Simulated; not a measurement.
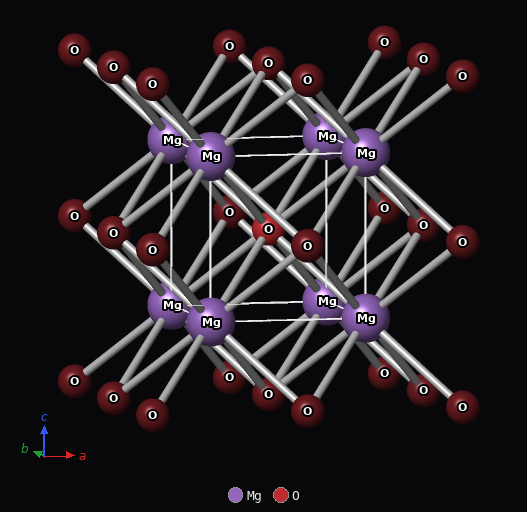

An orthographic ball-and-stick view of the structure, slightly off an axis. The box is the simulation cell; atoms on or close to its faces, edges and corners are drawn wherever they repeat. Every bond is drawn to its end, so some atoms lie outside the box, in fainter colours.

Input deck:
```yaml
crystal:
  lattice:
    - [2.5126437946, 0.0, 0.0]
    - [0.0, 2.6233491278, 0.0]
    - [0.0, 0.0, 2.6233491278]
  atoms:
    - { symbol: Mg, position: [0.0, 0.0, 0.0] }
    - { symbol: O, position: [0.5, 0.5, 0.5] }
kpoints:
  mp_grid: { grid: [6, 6, 6] }
  band_path:
    path:
      - [0.0, 0.0, 0.0]
      - [0.0, 0.5, 0.0]
      - [0.5, 0.5, 0.0]
      - [0.5, 0.5, 0.5]
      - [0.0, 0.5, 0.5]
    npoints: 1
hamiltonian:
  xc: hse06
scf:
  occupations: { method: fixed }
  n_extra_bands: 4
output:
  forces: true
  stress: true
  eigenvalues: true
```
Run as:
```sh
dft run input.yaml --threads 4 --pin off --max-ram 3686MiB --backend cpu --events-out ev --progress --plain --runs-dir out
```

The calculation used DFT, HSE06, plane waves, PAW, with 420 eV cutoff, k-points on a 6×6×6 grid, no spin polarisation.

Metal or not?

Answer. An insulator at this level, with a gap of 4.28 eV, indirect; the smallest direct gap is 5.26 eV.

What is the computed pressure?

Answer. The computed pressure is 6.9 GPa (compressed: it would expand). The stress isn't hydrostatic: its largest component is 28.4 GPa in size.

The starting point was a structure type filled with these elements by a generator (whether the compound takes this form wasn't checked). The cell was then strained or its atoms displaced on purpose. It was the input of a calculation with the program.

At this level of theory the cell isn't at rest (compressed, at 7 GPa), so its distances can differ from those at equilibrium, the more so the softer the solid.

Run time: the HSE06 single point behind this (2 atoms in its input) took 31 s of wall time on 4 threads (processor not recorded). The program was a development build.
